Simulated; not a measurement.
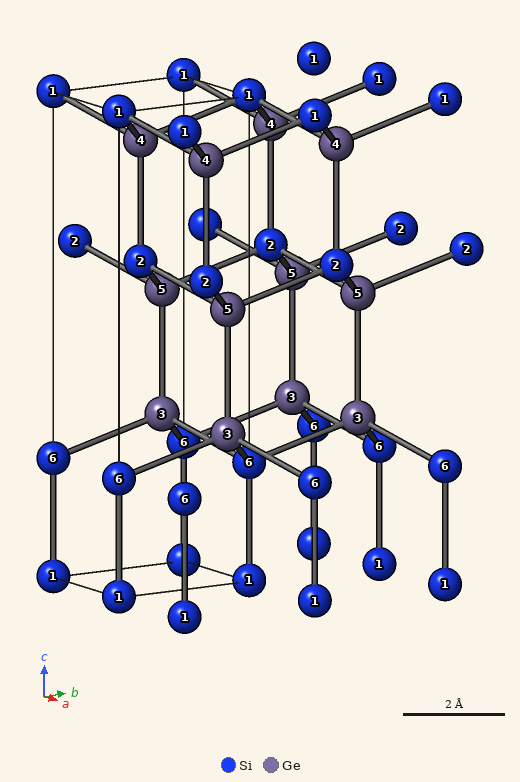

The starting structure (ball-and-stick view of the cell of the calculation, repeated 2 × 2 × 1, seen slightly off an axis; bonded neighbours outside the cell are drawn too; atoms are numbered from 1 in the order of the input). An atom can appear more than once, as a periodic image.

**GeSi: geometry relaxation (part 1 of 2)**

System: GeSi (P3m1, 6 atoms in the cell).
Method: DFT, r2SCAN, plane waves, PAW, no spin polarisation.

The structure was built on a prototype by a generator. The geometry comes from this level: PBE. Figures and captions count atoms from 1; the log counts them from 0 in places.

### What the program printed
```
Engine: dft, aarch64-unknown-linux-gnu
Pseudopotentials: kind: paw
Pseudopotential: Si, paw, valence charge 4, recommended cutoff 500 eV (meta_gga), Si.paw
Pseudopotential: Ge, paw, valence charge 14, recommended cutoff 500 eV (meta_gga), Ge.paw
Functional definition: r2SCAN
  parameter k0 = 0.174
  parameter k1 = 0.065
  parameter a1 = 4.9479
  exchange = r2scan_x(k0 = k0, k1 = k1, a1 = a1)
  correlation = r2scan_c
Crystal: 6 atoms, lattice volume = 131.776 Å³
Basis set: ecut = 500 eV, 3353 PW (Γ), exchange–correlation on 120×120×288 points (64 copies of the dense FFT grid, shifted against one another)
Bands: 33, of which v1, the nominal top of the filled ones, is band 27 counted from 1 (26 counted from 0)
Symmetry: 6 space group operations
Space group: P3m1 (ITA 156), of the structure as read, at distance tolerance 5.1e-5 Å
k-points: 24 of 144 (time reversal used)
Non-local potential: Si, projectors of the file, l = 0: 2, l = 1: 2, l = 2: 2
Non-local potential: Ge, projectors of the file, l = 0: 2, l = 1: 2, l = 2: 3, l = 3: 1
PAW form: soft (Blöchl's): semilocal exchange-correlation on the pseudo side does not see the compensation charge
PAW frozen core: Si, regenerated for the run's functional (the file was generated under x = pbe(κ = 0.804, μ = 0.2195149727645171), c = pbe(β = 0.06672455060314922))
PAW frozen core: Ge, regenerated for the run's functional (the file was generated under x = pbe(κ = 0.804, μ = 0.2195149727645171), c = pbe(β = 0.06672455060314922))
PAW one-centre angular grid: Si, 302 points (default); XC on 160 Gauss nodes
PAW one-centre angular grid: Ge, 590 points (default); XC on 160 Gauss nodes
Initial density: superposition of atomic densities (neutral atoms: chi_scale 0, normalization atom), corrected by the library's trained network
Initial wavefunctions: pseudopotential atomic-orbital guess
Functional: x = r2scan, c = r2scan; τ floored in thin density (d = 2e-4 eV/Å³)
SCF iter   1: F=—  HF=-14825.766388 eV  |F-HF|=—  |Δ(HF+E_count)|=         —  Δρ=5.55e-3  dr2=3.71e-2  dr2_τ=2.15e-2  ethr=1.77e-3  ⟨swp⟩=7.2  Hψ=3533  notcnv=0
preconditioner: auto → Resta (q_TF=auto, 2.351 Å⁻¹)  ε∞=4.5  [insulator: Δε(μ)=0.863 eV  Ē_g=8.476 eV  σ=0.020 eV  W_gap=1.00  n_scr=36 (ndim 8)  ℏωp=15.8 eV  f_vac=0.007  D(μ)=0.00/eV (n_scr^D=0)  ε∞_Penn≈4.5]
SCF iter   2: F=—  HF=-14825.790585 eV  |F-HF|=—  |Δ(HF+E_count)|=   2.42e-2  Δρ=1.98e-3  dr2=5.84e-3  dr2_τ=6.05e-5  ethr=6.88e-5  ⟨swp⟩=3.0  Hψ=1835  notcnv=0  defer=36
SCF iter   3: F=—  HF=-14825.789354 eV  |F-HF|=—  |Δ(HF+E_count)|=   1.23e-3  Δρ=1.26e-3  dr2=1.81e-3  dr2_τ=1.35e-5  ethr=1.08e-5  ⟨swp⟩=3.0  Hψ=1560  notcnv=0  defer=36
SCF iter   4: F=—  HF=-14825.789007 eV  |F-HF|=—  |Δ(HF+E_count)|=   3.47e-4  Δρ=1.85e-4  dr2=3.23e-5  dr2_τ=3.13e-7  ethr=3.35e-6  ⟨swp⟩=2.0  Hψ=983  notcnv=0  defer=36
SCF iter   5: F=—  HF=-14825.789007 eV  |F-HF|=—  |Δ(HF+E_count)|=   1.63e-7  Δρ=3.86e-5  dr2=2.89e-6  dr2_τ=2.77e-8  ethr=5.98e-8  ⟨swp⟩=2.0  Hψ=1404  notcnv=0  defer=36
SCF iter   6: F=—  HF=-14825.789007 eV  |F-HF|=—  |Δ(HF+E_count)|=   3.29e-8  Δρ=1.25e-5  dr2=2.08e-7  dr2_τ=2.33e-9  ethr=5.35e-9  ⟨swp⟩=2.0  Hψ=1237  notcnv=0  defer=36
SCF iter   7: F=-14825.789007 eV  HF=-14825.789007 eV  |F-HF|=5.85e-8  |Δ(HF+E_count)|=   1.23e-8  Δρ=4.77e-6  dr2=3.11e-8  dr2_τ=4.44e-10  ethr=1.85e-10  ⟨swp⟩=8.3  Hψ=5437  notcnv=0
SCF 1 converged in 7 iterations: F = -14825.789007 eV  dr2 = 3.11e-8
  greatest PAW one-centre occupation: 0.998 electrons in one spin orbital (limit 2), on the Ge atom at site 4 (counted from 0), in its partial waves of l = 2
relax step   1: F+E_penalty+E_count = -14825.78900721 eV  Δ(F+E_penalty+E_count) = +0.000e0 eV  max|allowed force component| = 8.082e-2 eV/Å  Δτ_max = 0.0000 Å  P = -2.296 GPa  Ω = 131.776 Å³  (7 SCF iters, dr2 threshold 1.00e-7 eV, accepted)
Crystal: 6 atoms, lattice volume = 128.326 Å³
Basis set: ecut = 500 eV, 3245 PW (Γ), exchange–correlation on 120×120×288 points (64 copies of the dense FFT grid, shifted against one another)
Initial density: handed on by an earlier stage of this run
Initial wavefunctions: those handed on with the density
iter 1 solved again at ethr=5.10e-6 eV; its pass at ethr=3.10e-3 eV (dr2=2.75e-3 eV) is discarded
SCF iter   1: F=—  HF=-14825.806028 eV  |F-HF|=—  |Δ(HF+E_count)|=         —  Δρ=1.28e-3  dr2=2.78e-3  dr2_τ=2.74e-3  ethr=5.10e-6  ⟨swp⟩=1.8  Hψ=4162  notcnv=0
preconditioner: auto → Resta (q_TF=auto, 2.362 Å⁻¹)  ε∞=4.5  [insulator: Δε(μ)=0.863 eV  Ē_g=8.594 eV  σ=0.020 eV  W_gap=1.00  n_scr=36 (ndim 8)  ℏωp=16.1 eV  f_vac=0.001  D(μ)=0.00/eV (n_scr^D=0)  ε∞_Penn≈4.5]
SCF iter   2: F=—  HF=-14825.817751 eV  |F-HF|=—  |Δ(HF+E_count)|=   1.17e-2  Δρ=9.41e-4  dr2=1.50e-3  dr2_τ=5.79e-6  ethr=5.10e-6  ⟨swp⟩=2.0  Hψ=1225  notcnv=0
SCF iter   3: F=—  HF=-14825.817835 eV  |F-HF|=—  |Δ(HF+E_count)|=   8.37e-5  Δρ=2.69e-4  dr2=1.74e-4  dr2_τ=2.94e-6  ethr=2.78e-6  ⟨swp⟩=3.0  Hψ=1466  notcnv=0
SCF iter   4: F=—  HF=-14825.817736 eV  |F-HF|=—  |Δ(HF+E_count)|=   9.89e-5  Δρ=1.78e-4  dr2=3.39e-5  dr2_τ=3.65e-7  ethr=3.23e-7  ⟨swp⟩=2.0  Hψ=1440  notcnv=0
SCF iter   5: F=—  HF=-14825.817741 eV  |F-HF|=—  |Δ(HF+E_count)|=   4.35e-6  Δρ=5.50e-5  dr2=3.30e-6  dr2_τ=3.50e-8  ethr=6.28e-8  ⟨swp⟩=2.0  Hψ=994  notcnv=0
SCF iter   6: F=-14825.817742 eV  HF=-14825.817742 eV  |F-HF|=2.73e-8  |Δ(HF+E_count)|=   1.48e-6  Δρ=1.02e-5  dr2=2.00e-7  dr2_τ=3.24e-9  ethr=1.11e-9  ⟨swp⟩=7.0  Hψ=5350  notcnv=0
SCF 2 converged in 6 iterations: F = -14825.817742 eV  dr2 = 2.00e-7
relax step   2: F+E_penalty+E_count = -14825.81774202 eV  Δ(F+E_penalty+E_count) = -2.873e-2 eV  max|allowed force component| = 2.968e-2 eV/Å  Δτ_max = 0.0109 Å  P = -0.225 GPa  Ω = 128.326 Å³  energy of the carried Pulay correction = +6.478e-4 eV  (6 SCF iters, dr2 threshold 6.00e-7 eV, accepted)
Crystal: 6 atoms, lattice volume = 127.938 Å³
iter 1 solved again at ethr=2.69e-7 eV; its pass at ethr=3.10e-3 eV (dr2=1.45e-4 eV) is discarded
SCF iter   1: F=—  HF=-14825.817951 eV  |F-HF|=—  |Δ(HF+E_count)|=         —  Δρ=3.08e-4  dr2=1.54e-4  dr2_τ=5.39e-5  ethr=2.69e-7  ⟨swp⟩=2.6  Hψ=4008  notcnv=0
preconditioner: auto → Resta (q_TF=auto, 2.363 Å⁻¹)  ε∞=4.5  [insulator: Δε(μ)=0.872 eV  Ē_g=8.600 eV  σ=0.020 eV  W_gap=1.00  n_scr=36 (ndim 8)  ℏωp=16.1 eV  f_vac=0.004  D(μ)=0.00/eV (n_scr^D=0)  ε∞_Penn≈4.5]
SCF iter   2: F=—  HF=-14825.818166 eV  |F-HF|=—  |Δ(HF+E_count)|=   2.15e-4  Δρ=1.99e-4  dr2=6.39e-5  dr2_τ=1.87e-7  ethr=2.69e-7  ⟨swp⟩=2.0  Hψ=1080  notcnv=0
SCF iter   3: F=—  HF=-14825.818161 eV  |F-HF|=—  |Δ(HF+E_count)|=   5.47e-6  Δρ=3.54e-5  dr2=2.80e-6  dr2_τ=4.01e-8  ethr=1.18e-7  ⟨swp⟩=2.0  Hψ=1074  notcnv=0
SCF iter   4: F=—  HF=-14825.818160 eV  |F-HF|=—  |Δ(HF+E_count)|=   3.58e-7  Δρ=1.78e-5  dr2=3.92e-7  dr2_τ=3.29e-9  ethr=5.19e-9  ⟨swp⟩=2.0  Hψ=1402  notcnv=0
SCF iter   5: F=-14825.818160 eV  HF=-14825.818160 eV  |F-HF|=2.82e-8  |Δ(HF+E_count)|=   4.46e-8  Δρ=7.21e-6  dr2=8.94e-8  dr2_τ=9.78e-10  ethr=4.38e-10  ⟨swp⟩=8.0  Hψ=4935  notcnv=0
SCF 3 converged in 5 iterations: F = -14825.818160 eV  dr2 = 8.94e-8
relax step   3: F+E_penalty+E_count = -14825.81816028 eV  Δ(F+E_penalty+E_count) = -4.183e-4 eV  max|allowed force component| = 2.591e-2 eV/Å  Δτ_max = 0.0056 Å  P = +0.037 GPa  Ω = 127.938 Å³  energy of the carried Pulay correction = +7.219e-4 eV  (5 SCF iters, dr2 threshold 2.36e-7 eV, accepted)
Crystal: 6 atoms, lattice volume = 127.992 Å³
iter 1 solved again at ethr=3.33e-8 eV; its pass at ethr=3.10e-3 eV (dr2=1.80e-5 eV) is discarded
SCF iter   1: F=—  HF=-14825.818248 eV  |F-HF|=—  |Δ(HF+E_count)|=         —  Δρ=1.15e-4  dr2=1.97e-5  dr2_τ=8.82e-6  ethr=3.33e-8  ⟨swp⟩=2.4  Hψ=3936  notcnv=0
preconditioner: auto → Resta (q_TF=auto, 2.363 Å⁻¹)  ε∞=4.5  [insulator: Δε(μ)=0.876 eV  Ē_g=8.597 eV  σ=0.020 eV  W_gap=1.00  n_scr=36 (ndim 8)  ℏωp=16.1 eV  f_vac=0.004  D(μ)=0.00/eV (n_scr^D=0)  ε∞_Penn≈4.5]
SCF iter   2: F=—  HF=-14825.818270 eV  |F-HF|=—  |Δ(HF+E_count)|=   2.24e-5  Δρ=7.26e-5  dr2=7.44e-6  dr2_τ=1.42e-8  ethr=3.33e-8  ⟨swp⟩=2.0  Hψ=1079  notcnv=0
SCF iter   3: F=—  HF=-14825.818269 eV  |F-HF|=—  |Δ(HF+E_count)|=   1.07e-6  Δρ=1.11e-5  dr2=3.43e-7  dr2_τ=6.31e-9  ethr=1.38e-8  ⟨swp⟩=2.0  Hψ=1076  notcnv=0
SCF iter   4: F=—  HF=-14825.818269 eV  |F-HF|=—  |Δ(HF+E_count)|=   2.63e-8  Δρ=5.79e-6  dr2=4.98e-8  dr2_τ=3.09e-10  ethr=6.36e-10  ⟨swp⟩=2.0  Hψ=1246  notcnv=0
SCF iter   5: F=-14825.818269 eV  HF=-14825.818269 eV  |F-HF|=7.10e-9  |Δ(HF+E_count)|=   1.03e-8  Δρ=2.30e-6  dr2=7.60e-9  dr2_τ=5.89e-11  ethr=7.77e-11  ⟨swp⟩=7.7  Hψ=4470  notcnv=0
SCF 4 converged in 5 iterations: F = -14825.818269 eV  dr2 = 7.60e-9
relax step   4: F+E_penalty+E_count = -14825.81826926 eV  Δ(F+E_penalty+E_count) = -1.090e-4 eV  max|allowed force component| = 1.635e-3 eV/Å  Δτ_max = 0.0021 Å  P = -0.000 GPa  Ω = 127.992 Å³  energy of the carried Pulay correction = +7.117e-4 eV  (5 SCF iters, dr2 threshold 4.19e-8 eV, accepted)
Initial wavefunctions: pseudopotential atomic-orbital guess (no wavefunctions were taken with the density)
iter 1 solved again at ethr=3.10e-7 eV; its pass at ethr=3.10e-3 eV (dr2=1.68e-4 eV) is discarded
SCF iter   1: F=—  HF=-14825.817593 eV  |F-HF|=—  |Δ(HF+E_count)|=         —  Δρ=1.89e-5  dr2=7.37e-8  dr2_τ=3.73e-7  ethr=3.10e-7  ⟨swp⟩=3.4  Hψ=5652  notcnv=0
eigensolver tolerance schedule: the retry pair's looser diagonalisation over-reported the residual by 2273.44 of it (diagonalisation noise at 0.29 of the residual, at the tolerance the schedule requests for it); recorded, not acted on — ethr = c·dr2/N_el stays at c = 1.0e-1
preconditioner: auto → Resta (q_TF=auto, 2.363 Å⁻¹)  ε∞=4.5  [insulator: Δε(μ)=0.874 eV  Ē_g=8.597 eV  σ=0.020 eV  W_gap=1.00  n_scr=36 (ndim 8)  ℏωp=16.1 eV  f_vac=0.004  D(μ)=0.00/eV (n_scr^D=0)  ε∞_Penn≈4.5]
SCF iter   2: F=—  HF=-14825.817593 eV  |F-HF|=—  |Δ(HF+E_count)|=   7.41e-8  Δρ=1.37e-5  dr2=7.85e-8  dr2_τ=4.63e-9  ethr=1.36e-10  ⟨swp⟩=2.8  Hψ=1672  notcnv=0
SCF iter   3: F=—  HF=-14825.817593 eV  |F-HF|=—  |Δ(HF+E_count)|=   1.01e-7  Δρ=4.18e-6  dr2=7.65e-9  dr2_τ=6.22e-10  ethr=1.36e-10  ⟨swp⟩=2.0  Hψ=1080  notcnv=0
SCF iter   4: F=—  HF=-14825.817593 eV  |F-HF|=—  |Δ(HF+E_count)|=   5.68e-9  Δρ=6.63e-7  dr2=4.46e-10  dr2_τ=2.91e-12  ethr=1.42e-11  ⟨swp⟩=2.0  Hψ=1440  notcnv=0
SCF iter   5: F=-14825.817593 eV  HF=-14825.817593 eV  |F-HF|=5.46e-12  |Δ(HF+E_count)|=  1.71e-10  Δρ=1.24e-7  dr2=2.50e-11  dr2_τ=4.45e-13  ethr=1.00e-12  ⟨swp⟩=4.2  Hψ=3994  notcnv=0
SCF 5 converged in 5 iterations: F = -14825.817593 eV  dr2 = 2.50e-11
relax step   5: F+E_penalty+E_count = -14825.81759350 eV  Δ(F+E_penalty+E_count) = +6.758e-4 eV  max|allowed force component| = 1.604e-3 eV/Å  Δτ_max = 0.0000 Å  P = -0.003 GPa  Ω = 127.992 Å³  stress off target by 2.77e-3 GPa  SCF on the basis re-selected at this cell (its energy is not comparable with the rows above)  (5 SCF iters)
```

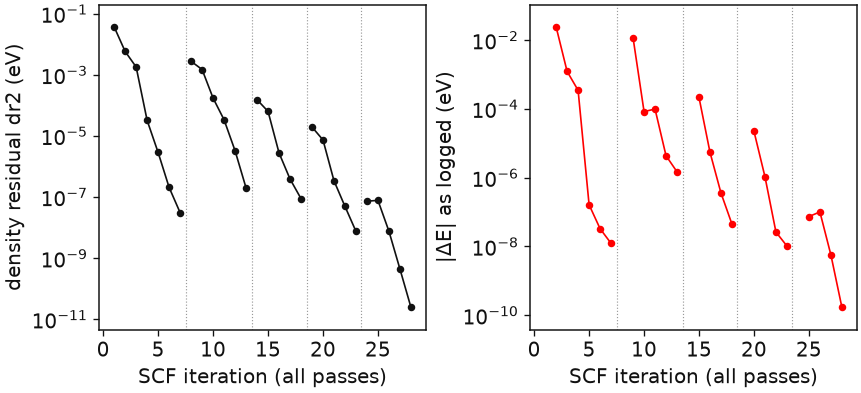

Convergence of the self-consistent field: density residual dr2 and size of the energy change against the SCF iteration. The dotted lines part the SCF passes of the relaxation: geometry steps, rejected trials and re-solves on a re-selected basis. The 5 passes take 5 to 7 iterations each, 28 in all.

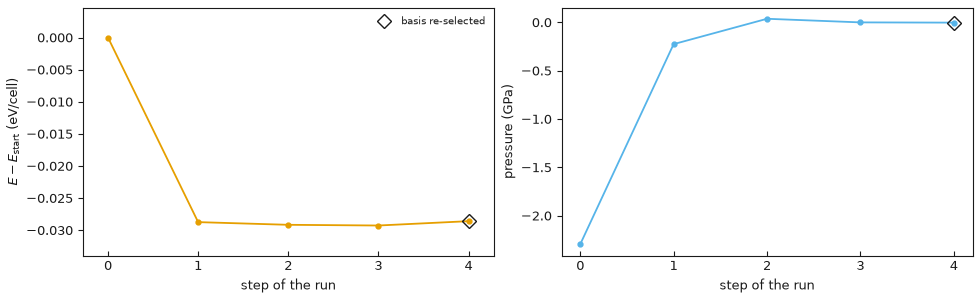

Progress of the relaxation, step by step (the first geometry is step 0 here and step 1 in the log).

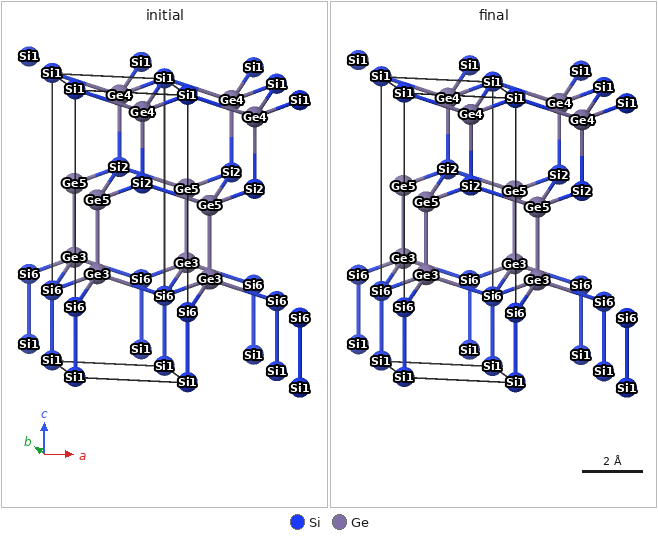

Before (left) and after (right) the relaxation, at one scale (ball-and-stick view of the cell of the calculation, repeated 2 × 2 × 1, seen slightly off an axis). Over 3 geometry steps the energy falls by 29.3 meV per cell of the calculation. The largest force component goes from 0.081 to 0.0016 eV/Å. Pressure: −2.30 GPa at the start and 0.00 GPa at the end. Si6 moves most relative to the cell: 0.008 Å. By element the largest moves are Si 0.008 Å, Ge 0.005 Å. Cell: a = b 3.961 → 3.925 Å (−0.9 %), c 9.696 → 9.592 Å (−1.1 %). Volume −2.9 %. Among the contacts that change: Ge3–Ge5 2.492 → 2.459 Å, Ge3–Si6 2.425 → 2.401 Å, Si1–Ge4 2.427 → 2.403 Å, Si1–Si6 2.360 → 2.347 Å. The space group stays P3m1 (No. 156). A last SCF at the same geometry on a re-selected plane-wave basis shifts the energy by +0.7 meV per cell of the calculation. (Atoms are counted from 1 in the order of the input.)

```
basis re-selected at this cell: Δ(F+E_penalty+E_count) = +6.758e-4 eV, ΔP = -0.002 GPa vs the last step (what re-selecting the basis moved, of the pressure what is left beyond the Pulay correction that the steps carried, after the strain that the cell walked since its last selection, with what the two solves' SCF thresholds leave and, on support functions, any second-order correction that the steps lacked; it is no measure of the basis error at this ecutwfc). This SCF's stress stands 2.77e-3 GPa from its target on what of the cell is left free (relax.cell.stress_tol is 5.00e-2 GPa) and its largest allowed force component is 1.60e-3 eV/Å (relax.f_tol is 5.00e-3 eV/Å): within both
SCF converged after 5 iterations
Free energy (F): -14825.817593 eV
Harris-Foulkes:  -14825.817593 eV  (|F-HF|=5.46e-12)
Internal energy: -14825.817593 eV  (E = F + TS)
E sigma→0 (E₀):  -14825.817593 eV
Fermi energy:    7.749478 eV
--- Per-component energies (eV) ---
  E_band       = -486.035809
  E_kinetic    = 454.598169
  E_local      = -8146.036786  (includes V_loc(G=0)·N_el)
  E_nonlocal   = 1335.860182
  E_hartree    = 3596.123905
  E_xc         = -362.049662
  E_vxc        = -353.266524  (∫ρ·V_xc dr)
  E_paw        = -7661.920820  (= ΣΔE_a)
  E_vpaw       = -986.703146  (= ΣTr[D̂ρ^β])
  E_aug_tail   = 0.000067  (compensation charges beyond the density's cutoff)
  E_vtau       = 17.264436  (kinetic-family band-sum trace: ∫τ·v_τ [+ j·A + Jᵃ·Aᵃ] dr)
  E_ewald      = -4038.906053
  E_core_change = -3.486596  (= ΣΔE_core)
  E_smearing   = -0.000000  (= −TS)
  E_closure    = 0.000000  (closes the sum)
  Σ components = -14825.817593   (vs F -14825.817593, Δ=0.00e0)
--- Forces (eV/Å), atoms counted from 1 ---
  atom   1  Si    -0.00000000     0.00000000     0.00013970
  atom   2  Si     0.00000000     0.00000000    -0.00124870
  atom   3  Ge     0.00000000     0.00000000    -0.00102580
  atom   4  Ge     0.00000000    -0.00000000    -0.00009362
  atom   5  Ge     0.00000000    -0.00000000     0.00160559
  atom   6  Si     0.00000000    -0.00000000     0.00062952
  max |Σ_I F_I| component: 6.70e-6 eV/Å
--- Stress (GPa, compression-positive) ---
       -0.002772       0.000000       0.000000
        0.000000      -0.002772       0.000000
        0.000000       0.000000      -0.002236
  P = ⅓ Tr σ = -0.0026 GPa (-0.026 kbar)
--- Band table (eV; the first three rows and the last of 24) ---
```

The r2SCAN relaxation behind this (6 atoms in its input) needed 28 s (wall time) on 4 threads of Arm Neoverse V2, with a peak memory of 0.66 GiB. The command was `dft run input.yaml --threads 4 --pin off --max-ram 6451MiB --backend cpu --events-out ev --progress --plain --runs-dir out`. The host was shared with other jobs. The program was a development build.
